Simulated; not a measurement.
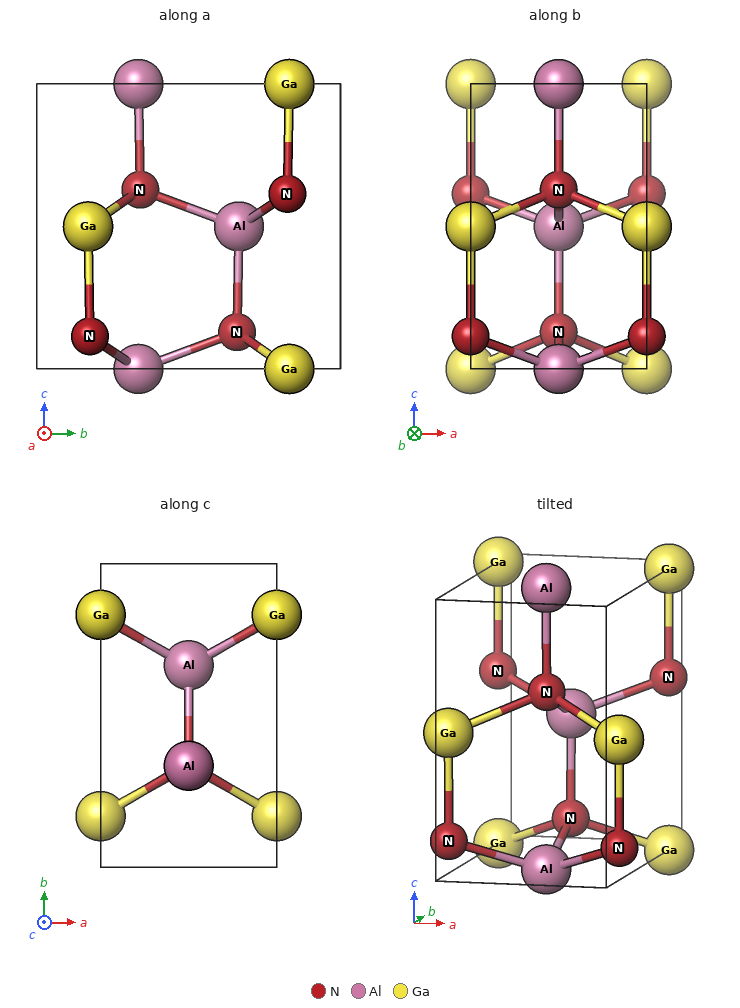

Structure drawing (ball-and-stick), viewed along the a axis, along the b axis, along the c axis and slightly off an axis. The wireframe shows the conventional unit cell.

Lattice parameters: a = 3.178 Å, b = 5.477 Å, c = 5.141 Å, α = 90.00°, β = 90.00°, γ = 90.00°. Put a along x and b in the xy plane.

**Convert the drawing into a POSCAR file, with free fractional coordinates to two decimals.**

```
N Al Ga
1.0
     3.178    0.000    0.000
     0.000    5.477    0.000
     0.000    0.000    5.141
N Al Ga
4 2 2
Direct
  0.50 0.34 0.63
  0.00 0.83 0.61
  0.00 0.17 0.11
  0.50 0.66 0.13
  0.50 0.33 0.00
  0.50 0.67 0.50
  0.00 0.83 0.00
  0.00 0.17 0.50
```

The cell started as a structure type filled with these elements by a generator (whether the compound takes this form wasn't checked). Earlier steps of the study may have refined or changed the cell and positions. A calculation with the program used it as input.

Cost: the PBE single point behind this (16 atoms in its input) took 7.2 s of wall time on 4 threads of Intel Xeon 6975P-C (Granite Rapids), with a peak memory of 0.69 GiB. The host was shared, and the program was a development build.
